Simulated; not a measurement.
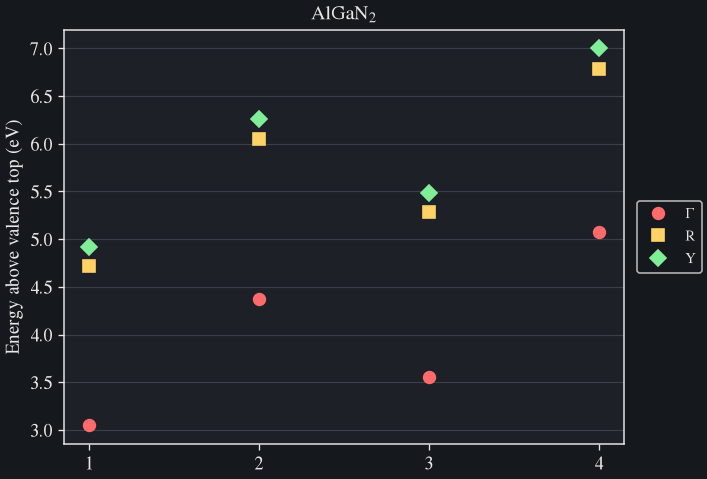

Lowest conduction level at each named k point, counted from the valence-band top at Γ, by several methods on one cell of AlGaN$_{2}$ (ordered alloy on wurtzite lattice), space group Pmc2_1 (No. 26), 8 atoms in the cell, relaxed with r2SCAN; a = 3.14 Å, b = 5.44 Å, c = 5.09 Å, α = 90.00°, β = 90.00°, γ = 90.00°. All runs are without spin-orbit coupling and carry no moments. In reduced coordinates of the cell that was run, R is (−0.5, −0.5, −0.5) and Y is (0, 0, −0.5). The cell is at 5 GPa in PBE.

Q: Which column is which method? They are HSE06, r2SCAN, PBE0 and PBE.

A: 1 is PBE; 2 is HSE06; 3 is r2SCAN; 4 is PBE0.

| method | program | Γ (eV) | R (eV) | Y (eV) |
| --- | --- | --- | --- | --- |
| PBE | unnamed code | 3.05 | 4.72 | 4.92 |
| r2SCAN | unnamed code | 3.56 | 5.29 | 5.48 |
| HSE06 | unnamed code | 4.37 | 6.05 | 6.26 |
| PBE0 | unnamed code | 5.08 | 6.78 | 7.00 |

Q: Does PBE0 shift these levels rigidly from PBE?

A: The shifts are +2.03 eV at Γ, +2.06 eV at R and +2.08 eV at Y, and at points that aren't plotted +2.16 eV (Z), +2.15 eV (T), +1.99 eV (X), +2.17 eV (S) and +2.10 eV (U): over the named points that both runs hold, a spread of 0.18 eV on a mean of 2.09 eV, so one shift describes them well.

Settings. PBE: built-in PAW set, 8×6×6 k mesh, 420 eV cutoff, Fermi-Dirac smearing of 0.02 eV. r2SCAN: built-in PAW set, 8×6×6 k mesh, 500 eV cutoff, fixed occupations. HSE06: built-in PAW set, 6×4×4 k mesh, 420 eV cutoff, fixed occupations. PBE0: built-in PAW set, 6×4×4 k mesh, 420 eV cutoff, fixed occupations.

The cell was built by a generator and needn't be a form met in nature. r2SCAN, HSE06 and PBE0: the PAW data sets were made with another functional. LDA, GGA and most meta-GGA functionals understate gaps. HSE06 and PBE0: the k mesh is thin for exact exchange. In reduced coordinates of the cell that was run, Z is (0, −0.5, 0), T is (0, −0.5, −0.5), X is (−0.5, 0, 0), S is (−0.5, 0, −0.5) and U is (−0.5, −0.5, 0).

Wall time of the runs with 8 atoms in the input: PBE band structure, 12 s; r2SCAN single point, 17 s; PBE0 single point, 2 min; HSE06 single point, 2.3 min. They ran on 4 threads of Arm Neoverse V1. Launch command: `dft run input.yaml --threads 4 --pin off --max-ram 6451MiB --backend cpu --events-out ev --progress --plain --runs-dir out`. This isn't a like-for-like benchmark. The hosts were shared with other jobs. The program was a development build.
